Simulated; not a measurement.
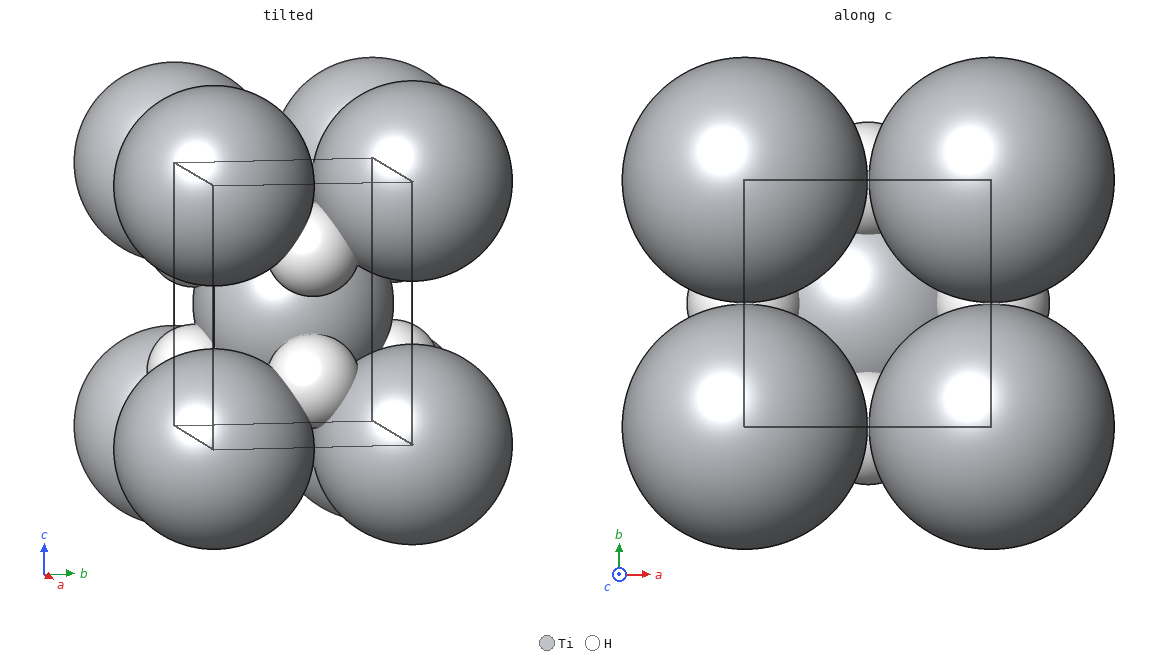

Crystal structure, space-filling style, seen slightly off an axis and along the c axis. Thin lines show the conventional unit cell, with boundary atoms drawn in all their periodic places. Cell: a = 3.20 Å, b = 3.20 Å, c = 4.21 Å, α = 90.00°, β = 90.00°, γ = 90.00°.

The cell started as a structure as deposited in the Crystallography Open Database. Earlier steps of the study may have refined or changed the cell and positions. A calculation with the program used it as input.

Q: Characterise what is shown.

A: Its composition is TiH₂. Space group I4/mmm (No. 139), lattice body-centred tetragonal. Content of the cell: 2 Ti, 4 H (Z = 2). The coordination shell of Ti holds eight H in a cubic arrangement at about 1.9 Å. The coordination shell of H holds four Ti in a tetrahedral arrangement at about 1.9 Å. Not all metal-metal contacts are counted.

Results below were computed with DFT PBE, scalar-relativistic, plane waves, PAW; the settings were plane-wave cutoff 420 eV, k-points about 0.14 Å⁻¹ apart, Gaussian smearing of 0.1 eV, no spin polarisation.

Q: What does the calculation say: metal or gapped?

A: A metal: bands cross the Fermi level.

Q: Give the Bader charge of each element.

A: Ti +1.39 e; H -0.70 e.

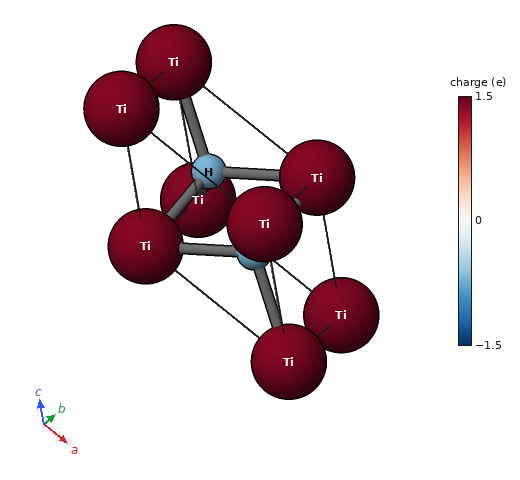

The atoms coloured by those charges. The run's cell of 3 atoms is drawn, so axes and origin can differ from the first picture.

Q: Does this geometry sit at a stationary point of the energy?

A: Yes. All forces vanish to within 0.01 eV/Å. The pressure is 0.0 GPa, close to zero.

The PBE single point behind this (3 atoms in its input) took 42 s of wall time on one thread of Intel Xeon Platinum 8259CL (Skylake/Cascade Lake), with a peak memory of 0.54 GiB. Command: `dft run input.yaml --threads 1 --pin off --max-ram 2560MiB --backend cpu --events-out ev --progress --plain --runs-dir out`. The host was shared, and the program was a development build.
